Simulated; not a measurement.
```cif
data_structure
_symmetry_space_group_name_H-M 'P 1'
_symmetry_Int_Tables_number 1
_cell_length_a 4.4275
_cell_length_b 13.2812
_cell_length_c 6.2520
_cell_angle_alpha 90.000
_cell_angle_beta 90.000
_cell_angle_gamma 90.000
_cell_volume 367.63
loop_
_atom_site_label
_atom_site_type_symbol
_atom_site_fract_x
_atom_site_fract_y
_atom_site_fract_z
_atom_site_occupancy
As1 As 0.00000 0.33173 0.00072 1
As2 As 0.50000 0.83173 0.50072 1
In1 In 0.50000 0.32525 0.23927 1
In2 In 0.00000 0.82525 0.73927 1
As3 As 0.00000 0.66827 0.00072 1
As4 As 0.50000 0.16827 0.50072 1
In3 In 0.50000 0.67475 0.23927 1
In4 In 0.00000 0.17475 0.73927 1
Sb1 Sb 0.50000 0.50000 0.49795 1
Sb2 Sb 0.00000 0.00000 0.99795 1
In5 In 0.50000 0.00000 0.27207 1
In6 In 0.00000 0.50000 0.77207 1
```

Space group Imm2; started from the ordered alloy on zincblende lattice prototype, which need not be the ambient phase.

These are results of an electronic-structure code, DFT, PBEsol, plane waves, PAW, not measurements.

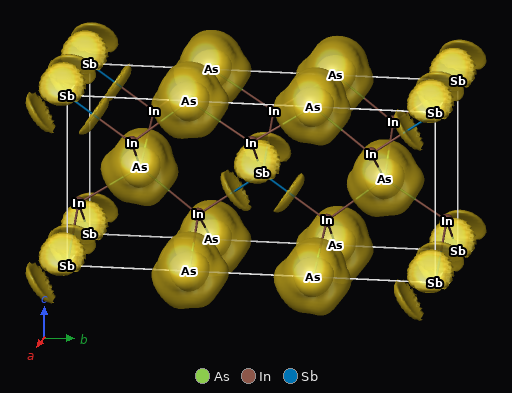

In$_{3}$SbAs$_{2}$. Isosurface of the ELF at 0.6 (yellow), seen slightly off an axis. Only the valence region is drawn (cores and ρ < 0.01 e/Å³ removed). Sticks mark near contacts.

Core electrons are frozen (PAW), and the valence fields are smoothed inside the atomic spheres.

Describe the localisation domains.

Answer. The ELF exceeds this value in eight regions between bonded In–Sb atoms (shared pairs) and four regions on As in which the atom's valence shell and bonds are merged, counted in one cell of 12 atoms. Regions shared between cells count once. Profiles from the grid: In–As (2.65 Å): the ELF peaks at about 0.75 between the atoms. In–Sb (2.80 Å): the ELF peaks at about 0.65 between the atoms.

The PBEsol single point behind this (6 atoms in its input) took 29 s of wall time on 4 threads of Arm Neoverse N1, with a peak memory of 0.68 GiB. Launch command: `dft run input.yaml --threads 4 --pin off --max-ram 4608MiB --backend cpu --events-out ev --progress --plain --runs-dir out`. The host was shared with other jobs. The program was a development build.
